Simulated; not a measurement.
## Geometry relaxation of Ru

The run: geometry relaxation of Ru (Pm-3m, 1 atom in the cell). Method and program: DFT, PBE, PAW with the program's default frozen-core files, scalar-relativistic, no spin polarisation.

The structure was built on a prototype by a generator; it need not be a known phase. Its volume is 0.51 times that of the source entry. It belongs to a series of runs on one base structure; here: sc relaxed under pressure, PAW files.

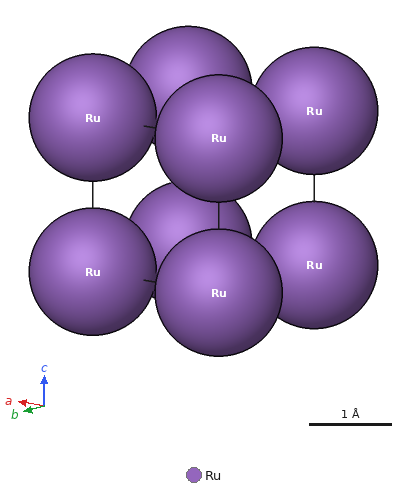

The structure as given in the input (spheres-only view of the cell of the calculation, seen at an oblique angle).

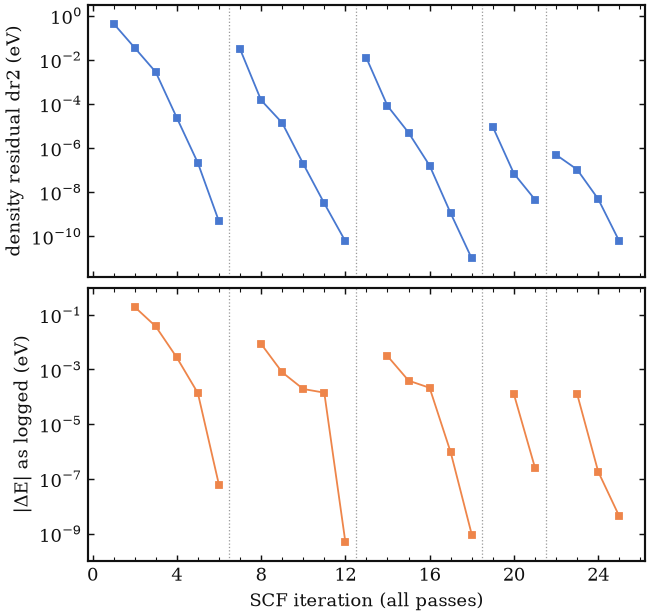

Convergence of the self-consistent field: density residual dr2 and size of the energy change against the SCF iteration. The dotted lines part the SCF passes of the relaxation: geometry steps, rejected trials and re-solves on a re-selected basis. The 5 passes take 3 to 6 iterations each, 25 in all.

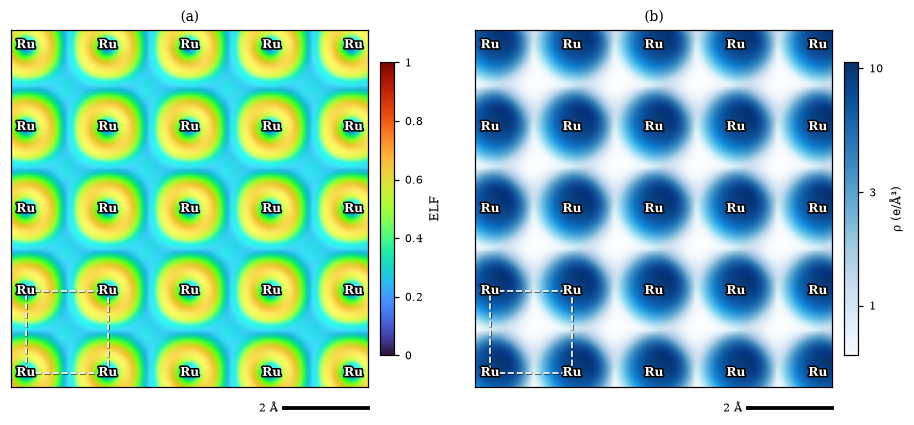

(a) ELF; (b) valence pseudo-density on the (010) plane of the conventional cell. Atoms in the plane: Ru. Ru–Ru (1.95 Å): ρ is about 1.6 e/Å³ halfway; the ELF is about 0.25 at the midpoint (no localised pair between them). Away from the nuclei the density in this plane falls to 0.62 e/Å³ at its lowest. The strong features right at Ru lie inside the PAW spheres (semicore, d or f shells) and say nothing about bonding. The fields are those of the smooth PAW valence density.

The input that produced these results follows, with the program's output.

Input:
```yaml
crystal:
  lattice:
    - [1.9345995477, 0.0, 0.0]
    - [0.0, 1.9345995477, 0.0]
    - [0.0, 0.0, 1.9345995477]
  atoms:
    - { symbol: Ru, position: [0.0, 0.0, 0.0] }
kpoints:
  mp_grid: { grid: [19, 19, 19] }
scf:
  occupations: { method: fermi_dirac, width: 0.05 }
hamiltonian:
  xc: pbe
  pseudopotentials: { kind: paw }
output:
  forces: true
  stress: true
  eigenvalues: true
  write_density: true
  write_potential: true
  elf: true
  volumetric_format: npy
relax:
  f_tol: 0.005
  max_steps: 40
  cell: { p_target: 930.0, stress_tol: 0.465 }
```

Command:
```bash
dft run input.yaml --threads 1 --pin off --max-ram 3584MiB --backend cpu --events-out ev --progress --plain --runs-dir out
```

Log:
```
Engine: dft, aarch64-unknown-linux-gnu
Pseudopotentials: kind: paw
Pseudopotential: Ru, paw, valence charge 16, recommended cutoff 420 eV (normal), Ru.paw
Functional definition: PBE
  parameter kappa = 0.804
  parameter beta = 0.06672455060314922
  exchange = pbe_x(kappa = kappa, mu = beta*pi^2/3)
  correlation = pbe_c(beta = beta)
Crystal: 1 atoms, lattice volume = 7.241 Å³
Basis set: ecut = 420 eV, 147 PW (Γ), exchange–correlation on 30×30×30 points (8 copies of the dense FFT grid, shifted against one another)
Bands: 12, of which v1, the nominal top of the filled ones, is band 8 counted from 1 (7 counted from 0)
Symmetry: 48 space group operations
Space group: Pm-3m (ITA 221), of the structure as read, at distance tolerance 1.9e-5 Å
k-points: 220 of 6859
Non-local potential: Ru, projectors of the file, l = 0: 3, l = 1: 2, l = 2: 2, l = 3: 1
PAW form: soft (Blöchl's): semilocal exchange-correlation on the pseudo side does not see the compensation charge
PAW one-centre angular grid: Ru, 590 points (default); XC on 64 Gauss nodes
Initial density: superposition of atomic densities (neutral atoms: chi_scale 0, normalization atom), corrected by the library's trained network
Initial wavefunctions: pseudopotential atomic-orbital guess
Functional: x = pbe(κ = 0.804, μ = 0.2195149727645171), c = pbe(β = 0.06672455060314922)
SCF iter   1: F=—  HF=-5864.425729 eV  |F-HF|=—  |Δ(HF+E_count)|=         —  Δρ=1.04e-1  dr2=4.32e-1  ethr=1.77e-3  ⟨swp⟩=6.0  Hψ=16697  notcnv=0
preconditioner: auto → none  [metal: Δε(μ)=0.031 eV  Ē_g=36.717 eV  σ=0.050 eV  W_gap=0.15  n_scr=0 (ndim 8)  ℏωp=51.6 eV  f_vac=0.000  D(μ)=0.64/eV (n_scr^D=6)]
SCF iter   2: F=—  HF=-5864.233390 eV  |F-HF|=—  |Δ(HF+E_count)|=   1.92e-1  Δρ=4.10e-2  dr2=3.46e-2  ethr=1.77e-3  ⟨swp⟩=2.7  Hψ=6583  notcnv=0  defer=30
SCF iter   3: F=—  HF=-5864.196095 eV  |F-HF|=—  |Δ(HF+E_count)|=   3.73e-2  Δρ=1.25e-2  dr2=2.74e-3  ethr=2.16e-4  ⟨swp⟩=2.1  Hψ=4762  notcnv=0  defer=30
SCF iter   4: F=—  HF=-5864.193372 eV  |F-HF|=—  |Δ(HF+E_count)|=   2.72e-3  Δρ=1.39e-3  dr2=2.33e-5  ethr=1.71e-5  ⟨swp⟩=2.9  Hψ=3841  notcnv=0  defer=30
SCF iter   5: F=—  HF=-5864.193508 eV  |F-HF|=—  |Δ(HF+E_count)|=   1.36e-4  Δρ=8.93e-5  dr2=2.09e-7  ethr=1.46e-7  ⟨swp⟩=2.2  Hψ=3852  notcnv=0  defer=30
SCF iter   6: F=-5864.193508 eV  HF=-5864.193508 eV  |F-HF|=6.41e-10  |Δ(HF+E_count)|=   6.12e-8  Δρ=5.35e-6  dr2=4.74e-10  ethr=6.25e-10  ⟨swp⟩=10.8  Hψ=19186  notcnv=0
SCF 1 converged in 6 iterations: F = -5864.193508 eV  dr2 = 4.74e-10
  greatest PAW one-centre occupation: 1.022 electrons in one spin orbital (limit 2), on the Ru atom at site 0 (counted from 0), in its partial waves of l = 1
relax step   1: F+E_penalty+E_count = -5864.19350757 eV  Δ(F+E_penalty+E_count) = +0.000e0 eV  max|allowed force component| = 0.000e0 eV/Å  Δτ_max = 0.0000 Å  P = +1014.581 GPa  Ω = 7.241 Å³  (6 SCF iters, accepted)
Crystal: 1 atoms, lattice volume = 7.900 Å³
Basis set: ecut = 420 eV, 171 PW (Γ), exchange–correlation on 30×30×30 points (8 copies of the dense FFT grid, shifted against one another)
Initial density: handed on by an earlier stage of this run
Initial wavefunctions: those handed on with the density
iter 1 solved again at ethr=1.92e-4 eV; its pass at ethr=3.10e-3 eV (dr2=3.07e-2 eV) is discarded
SCF iter   1: F=—  HF=-5867.783662 eV  |F-HF|=—  |Δ(HF+E_count)|=         —  Δρ=2.28e-2  dr2=3.06e-2  ethr=1.92e-4  ⟨swp⟩=1.0  Hψ=19543  notcnv=0
preconditioner: auto → none  [metal: Δε(μ)=0.048 eV  Ē_g=18.531 eV  σ=0.050 eV  W_gap=0.23  n_scr=0 (ndim 8)  ℏωp=37.4 eV  f_vac=0.000  D(μ)=0.57/eV (n_scr^D=6)]
SCF iter   2: F=—  HF=-5867.775090 eV  |F-HF|=—  |Δ(HF+E_count)|=   8.57e-3  Δρ=2.14e-3  dr2=1.46e-4  ethr=1.91e-4  ⟨swp⟩=2.7  Hψ=4948  notcnv=0
SCF iter   3: F=—  HF=-5867.775875 eV  |F-HF|=—  |Δ(HF+E_count)|=   7.85e-4  Δρ=8.29e-4  dr2=1.37e-5  ethr=9.15e-7  ⟨swp⟩=2.4  Hψ=4232  notcnv=0
SCF iter   4: F=—  HF=-5867.776067 eV  |F-HF|=—  |Δ(HF+E_count)|=   1.92e-4  Δρ=9.50e-5  dr2=1.91e-7  ethr=8.53e-8  ⟨swp⟩=2.1  Hψ=4349  notcnv=0
SCF iter   5: F=—  HF=-5867.776208 eV  |F-HF|=—  |Δ(HF+E_count)|=   1.41e-4  Δρ=1.30e-5  dr2=3.08e-9  ethr=6.25e-10  ⟨swp⟩=10.1  Hψ=19152  notcnv=0
SCF iter   6: F=-5867.776208 eV  HF=-5867.776208 eV  |F-HF|=4.18e-11  |Δ(HF+E_count)|=  4.97e-10  Δρ=2.27e-6  dr2=5.92e-11  ethr=1.92e-11  ⟨swp⟩=4.9  Hψ=13583  notcnv=0
SCF 2 converged in 6 iterations: F = -5867.776208 eV  dr2 = 5.92e-11
  greatest PAW one-centre occupation: 1.014 electrons in one spin orbital (limit 2), on the Ru atom at site 0 (counted from 0), in its partial waves of l = 1
relax step   2: F+E_penalty+E_count = -5867.77620751 eV  Δ(F+E_penalty+E_count) = -3.583e0 eV  max|allowed force component| = 0.000e0 eV/Å  Δτ_max = 0.0000 Å  P = +744.217 GPa  Ω = 7.900 Å³  energy of the carried Pulay correction = -2.354e-3 eV  (6 SCF iters, rejected (line search))
Crystal: 1 atoms, lattice volume = 7.435 Å³
iter 1 solved again at ethr=6.55e-5 eV; its pass at ethr=3.10e-3 eV (dr2=1.05e-2 eV) is discarded
SCF iter   1: F=—  HF=-5865.368628 eV  |F-HF|=—  |Δ(HF+E_count)|=         —  Δρ=1.50e-2  dr2=1.19e-2  ethr=6.55e-5  ⟨swp⟩=1.0  Hψ=19829  notcnv=0
preconditioner: auto → none  [metal: Δε(μ)=0.004 eV  Ē_g=36.038 eV  σ=0.050 eV  W_gap=0.02  n_scr=0 (ndim 8)  ℏωp=50.9 eV  f_vac=0.000  D(μ)=0.65/eV (n_scr^D=6)]
SCF iter   2: F=—  HF=-5865.365557 eV  |F-HF|=—  |Δ(HF+E_count)|=   3.07e-3  Δρ=1.57e-3  dr2=8.05e-5  ethr=6.55e-5  ⟨swp⟩=2.4  Hψ=4930  notcnv=0
SCF iter   3: F=—  HF=-5865.365946 eV  |F-HF|=—  |Δ(HF+E_count)|=   3.89e-4  Δρ=5.25e-4  dr2=4.90e-6  ethr=5.03e-7  ⟨swp⟩=2.3  Hψ=4155  notcnv=0
SCF iter   4: F=—  HF=-5865.366157 eV  |F-HF|=—  |Δ(HF+E_count)|=   2.12e-4  Δρ=7.99e-5  dr2=1.58e-7  ethr=3.06e-8  ⟨swp⟩=2.1  Hψ=4422  notcnv=0
SCF iter   5: F=—  HF=-5865.366158 eV  |F-HF|=—  |Δ(HF+E_count)|=   9.31e-7  Δρ=9.43e-6  dr2=1.09e-9  ethr=9.90e-10  ⟨swp⟩=2.1  Hψ=4382  notcnv=0
SCF iter   6: F=-5865.366158 eV  HF=-5865.366158 eV  |F-HF|=3.64e-12  |Δ(HF+E_count)|=  9.19e-10  Δρ=7.72e-7  dr2=9.74e-12  ethr=5.41e-12  ⟨swp⟩=7.4  Hψ=13906  notcnv=0
SCF 3 converged in 6 iterations: F = -5865.366158 eV  dr2 = 9.74e-12
  greatest PAW one-centre occupation: 1.019 electrons in one spin orbital (limit 2), on the Ru atom at site 0 (counted from 0), in its partial waves of l = 1
relax step   3: F+E_penalty+E_count = -5865.36615822 eV  Δ(F+E_penalty+E_count) = -1.173e0 eV  max|allowed force component| = 0.000e0 eV/Å  Δτ_max = 0.0000 Å  P = +924.938 GPa  Ω = 7.435 Å³  energy of the carried Pulay correction = -7.149e-4 eV  (6 SCF iters, accepted)
Crystal: 1 atoms, lattice volume = 7.423 Å³
iter 1 solved again at ethr=7.60e-8 eV; its pass at ethr=3.10e-3 eV (dr2=1.22e-5 eV) is discarded
SCF iter   1: F=—  HF=-5865.301060 eV  |F-HF|=—  |Δ(HF+E_count)|=         —  Δρ=4.08e-4  dr2=8.92e-6  ethr=7.60e-8  ⟨swp⟩=2.6  Hψ=18036  notcnv=0
preconditioner: auto → none  [metal: Δε(μ)=0.022 eV  Ē_g=36.056 eV  σ=0.050 eV  W_gap=0.11  n_scr=0 (ndim 8)  ℏωp=51.0 eV  f_vac=0.000  D(μ)=0.63/eV (n_scr^D=6)]
SCF iter   2: F=—  HF=-5865.301184 eV  |F-HF|=—  |Δ(HF+E_count)|=   1.24e-4  Δρ=4.68e-5  dr2=6.87e-8  ethr=6.25e-10  ⟨swp⟩=8.5  Hψ=20666  notcnv=0
SCF iter   3: F=-5865.301184 eV  HF=-5865.301184 eV  |F-HF|=5.73e-8  |Δ(HF+E_count)|=   2.56e-7  Δρ=1.62e-5  dr2=4.57e-9  ethr=4.29e-10  ⟨swp⟩=7.7  Hψ=13711  notcnv=0
SCF 4 converged in 3 iterations: F = -5865.301184 eV  dr2 = 4.57e-9
  greatest PAW one-centre occupation: 1.020 electrons in one spin orbital (limit 2), on the Ru atom at site 0 (counted from 0), in its partial waves of l = 1
relax step   4: F+E_penalty+E_count = -5865.30118400 eV  Δ(F+E_penalty+E_count) = +6.497e-2 eV  max|allowed force component| = 0.000e0 eV/Å  Δτ_max = 0.0000 Å  P = +929.878 GPa  Ω = 7.423 Å³  energy of the carried Pulay correction = -6.741e-4 eV  (3 SCF iters, dr2 threshold 1.00e-7 eV, accepted)
Initial wavefunctions: pseudopotential atomic-orbital guess (no wavefunctions were taken with the density)
iter 1 solved again at ethr=6.79e-9 eV; its pass at ethr=3.10e-3 eV (dr2=1.09e-6 eV) is discarded
SCF iter   1: F=—  HF=-5865.301668 eV  |F-HF|=—  |Δ(HF+E_count)|=         —  Δρ=2.16e-4  dr2=4.89e-7  ethr=6.79e-9  ⟨swp⟩=3.9  Hψ=24896  notcnv=0
preconditioner: auto → none  [metal: Δε(μ)=0.023 eV  Ē_g=36.054 eV  σ=0.050 eV  W_gap=0.12  n_scr=0 (ndim 8)  ℏωp=51.0 eV  f_vac=0.000  D(μ)=0.63/eV (n_scr^D=6)]
SCF iter   2: F=—  HF=-5865.301795 eV  |F-HF|=—  |Δ(HF+E_count)|=   1.27e-4  Δρ=1.07e-4  dr2=1.05e-7  ethr=3.05e-9  ⟨swp⟩=2.9  Hψ=4483  notcnv=0
SCF iter   3: F=—  HF=-5865.301795 eV  |F-HF|=—  |Δ(HF+E_count)|=   1.84e-7  Δρ=1.75e-5  dr2=4.84e-9  ethr=6.54e-10  ⟨swp⟩=1.5  Hψ=3419  notcnv=0
SCF iter   4: F=-5865.301795 eV  HF=-5865.301795 eV  |F-HF|=7.09e-11  |Δ(HF+E_count)|=   4.29e-9  Δρ=1.90e-6  dr2=5.95e-11  ethr=5.41e-12  ⟨swp⟩=8.1  Hψ=14806  notcnv=0
SCF 5 converged in 4 iterations: F = -5865.301795 eV  dr2 = 5.95e-11
relax step   5: F+E_penalty+E_count = -5865.30179542 eV  Δ(F+E_penalty+E_count) = -6.114e-4 eV  max|allowed force component| = 0.000e0 eV/Å  Δτ_max = 0.0000 Å  P = +929.745 GPa  Ω = 7.423 Å³  stress off target by 2.55e-1 GPa  SCF on the basis re-selected at this cell (its energy is not comparable with the rows above)  (4 SCF iters)
basis re-selected at this cell: Δ(F+E_penalty+E_count) = -6.114e-4 eV, ΔP = -0.132 GPa vs the last step (what re-selecting the basis moved, of the pressure what is left beyond the Pulay correction that the steps carried, after the strain that the cell walked since its last selection, with what the two solves' SCF thresholds leave and, on support functions, any second-order correction that the steps lacked; it is no measure of the basis error at this ecutwfc). This SCF's stress stands 2.55e-1 GPa from its target on what of the cell is left free (relax.cell.stress_tol is 4.65e-1 GPa) and its largest allowed force component is 0.00e0 eV/Å (relax.f_tol is 5.00e-3 eV/Å): within both
SCF converged after 4 iterations
Free energy (F): -5865.301795 eV
Harris-Foulkes:  -5865.301795 eV  (|F-HF|=7.09e-11)
Internal energy: -5865.297036 eV  (E = F + TS)
E sigma→0 (E₀):  -5865.299416 eV
Entropy (-TS):   -0.004760 eV (-4.760 meV/atom)
Fermi energy:    47.544613 eV
--- Per-component energies (eV) ---
  E_band       = 270.892814
  E_kinetic    = 570.626269
  E_local      = -721.579241  (includes V_loc(G=0)·N_el)
  E_nonlocal   = 367.961991
  E_hartree    = 273.772170
  E_xc         = -203.071380
  E_vxc        = -256.204849  (∫ρ·V_xc dr)
  E_paw        = -3472.194565  (= ΣΔE_a)
  E_vpaw       = -237.455465  (= ΣTr[D̂ρ^β])
  E_aug_tail   = -0.000111  (compensation charges beyond the density's cutoff)
  E_ewald      = -2680.812169
  E_smearing   = -0.004760  (= −TS)
  E_closure    = -0.000000  (closes the sum)
  Σ components = -5865.301795   (vs F -5865.301795, Δ=0.00e0)
--- Forces (eV/Å), atoms counted from 1 ---
  atom   1  Ru     0.00000000    -0.00000000     0.00000000
  max |Σ_I F_I| component: 4.52e-32 eV/Å
--- Stress (GPa, compression-positive) ---
      929.745235       0.000000      -0.000000
        0.000000     929.745235      -0.000000
       -0.000000      -0.000000     929.745235
  P = ⅓ Tr σ = 929.7452 GPa (9297.452 kbar)
--- Band table (eV; the first three rows and the last of 220) ---
  k-point 0: bands = ["-30.6626", "4.3338", "4.3338", "4.3338", "33.1360", "33.1360", "36.4375", "52.2436", "52.2436", "52.2436", "69.9596", "69.9596"]
  k-point 1: bands = ["-30.6216", "4.0601", "4.3566", "4.3566", "33.1846", "33.4558", "36.6408", "51.8811", "51.8811", "52.2686", "69.2582", "70.3400"]
  k-point 2: bands = ["-30.5013", "3.2994", "4.4227", "4.4227", "33.3271", "34.2641", "37.3290", "50.9164", "50.9164", "52.3412", "67.5747", "71.3211"]
  k-point 219: bands = ["-25.6869", "-0.9195", "-0.9195", "-0.9186", "33.4740", "33.5515", "33.5515", "51.0225", "58.4317", "58.4317", "74.1924", "74.9912"]
--- Relaxed structure (4 steps of the walk, 3 accepted, 1 SCFs on fresh bases) ---
  F+E_penalty+E_count = -5865.30179542 eV   max|allowed force component| = 0.000e0 eV/Å   (the final SCF, on the basis selected at the relaxed cell)
  cell:  # Å, volume = 7.4234 Å³
    - [1.9507438906868644, 1.2197556314452493e-33, -1.2839532962581572e-34]
    - [1.2197556314452493e-33, 1.9507438906868644, 1.6049416203226965e-35]
    - [-1.2839532962581572e-34, 1.6049416203226965e-35, 1.9507438906868644]
  atoms:
    - { symbol: Ru, position: [0.0, 0.0, 0.0] }
```

File rho_z.tsv:
```
# z_ang	rho[e/angstrom^3]
# format = dft-planar-average/11
# lattice	1.950743891	0.000000000	-0.000000000
# lattice	0.000000000	1.950743891	0.000000000
# lattice	-0.000000000	0.000000000	1.950743891
# sites	1
# site	44	0.000000000	0.000000000	0.000000000
0.000000	3.761065e0
0.130050	3.614455e0
0.260099	3.194679e0
0.390149	2.574594e0
0.520198	1.894820e0
0.650248	1.313221e0
0.780298	9.310357e-1
0.910347	7.618396e-1
1.040397	7.618396e-1
1.170446	9.310357e-1
1.300496	1.313221e0
1.430546	1.894820e0
1.560595	2.574594e0
1.690645	3.194679e0
1.820694	3.614455e0
```

File v_z.tsv:
```
# z_ang	v_es[eV]	v_tot[eV]
# format = dft-planar-average/11
# xc	pbe
# density_cutoff_ev	1680
# datasets	Ru=:simpson_from_first_knot:soft
# lattice	1.950743891	0.000000000	-0.000000000
# lattice	0.000000000	1.950743891	0.000000000
# lattice	-0.000000000	0.000000000	1.950743891
# sites	1
# site	44	0.000000000	0.000000000	0.000000000
0.000000	-3.020984e0	-2.375230e1
0.130050	-1.393267e0	-2.190834e1
0.260099	3.220477e0	-1.668223e1
0.390149	1.007959e1	-8.759084e0
0.520198	1.809052e1	6.367759e-1
0.650248	2.585819e1	9.901254e0
0.780298	3.188016e1	1.718377e1
0.910347	3.504657e1	2.086937e1
1.040397	3.504657e1	2.086937e1
1.170446	3.188016e1	1.718377e1
1.300496	2.585819e1	9.901254e0
1.430546	1.809052e1	6.367759e-1
1.560595	1.007959e1	-8.759084e0
1.690645	3.220477e0	-1.668223e1
1.820694	-1.393267e0	-2.190834e1
```

Trajectory as extended XYZ (Å, eV, eV/Å), 5 frames, from step=1 to step=5:
```
1
Lattice="1.9346 0.0000 0.0000 0.0000 1.9346 0.0000 0.0000 0.0000 1.9346" Properties=species:S:1:pos:R:3:forces:R:3 step=1 energy=-5864.19351 pressure_GPa=1014.58
Ru    0.0000    0.0000    0.0000    0.0000   0.0000   0.0000
1
Lattice="1.9916 0.0000 0.0000 0.0000 1.9916 0.0000 0.0000 0.0000 1.9916" Properties=species:S:1:pos:R:3:forces:R:3 step=2 energy=-5867.77621 pressure_GPa=744.22 accepted=F
Ru    0.0000    0.0000    0.0000    0.0000   0.0000   0.0000
1
Lattice="1.9517 0.0000 0.0000 0.0000 1.9517 0.0000 0.0000 0.0000 1.9517" Properties=species:S:1:pos:R:3:forces:R:3 step=3 energy=-5865.36616 pressure_GPa=924.94
Ru    0.0000    0.0000    0.0000    0.0000   0.0000   0.0000
1
Lattice="1.9507 0.0000 0.0000 0.0000 1.9507 0.0000 0.0000 0.0000 1.9507" Properties=species:S:1:pos:R:3:forces:R:3 step=4 energy=-5865.30118 pressure_GPa=929.88
Ru    0.0000    0.0000    0.0000    0.0000   0.0000   0.0000
1
Lattice="1.9507 0.0000 0.0000 0.0000 1.9507 0.0000 0.0000 0.0000 1.9507" Properties=species:S:1:pos:R:3:forces:R:3 step=5 energy=-5865.30180 pressure_GPa=929.75
Ru    0.0000    0.0000    0.0000    0.0000   0.0000   0.0000
```

Summary:

| quantity | value |
| --- | --- |
| outcome | converged |
| space group (tolerance 0.01 Å) | Pm-3m (221) |
| electrons treated | 16 |
| free energy | −5865.3018 eV |
| Fermi energy | 47.545 eV |
| pressure | 929.75 GPa |
| final volume | 7.42 Å³ |
| largest force (length of the vector) at the end | under 0.001 eV/Å |
| final cell | a = 1.951 Å, b = 1.951 Å, c = 1.951 Å, α = 90.00°, β = 90.00°, γ = 90.00° |
| hardware | 1 thread of Arm Neoverse V1, 24 GiB of memory available, shared host |
| wall time | 12 s |
| peak memory | 0.29 GiB |

Notes:

The cell was relaxed to the target pressure of the input; what is minimised is then the enthalpy E + pV.
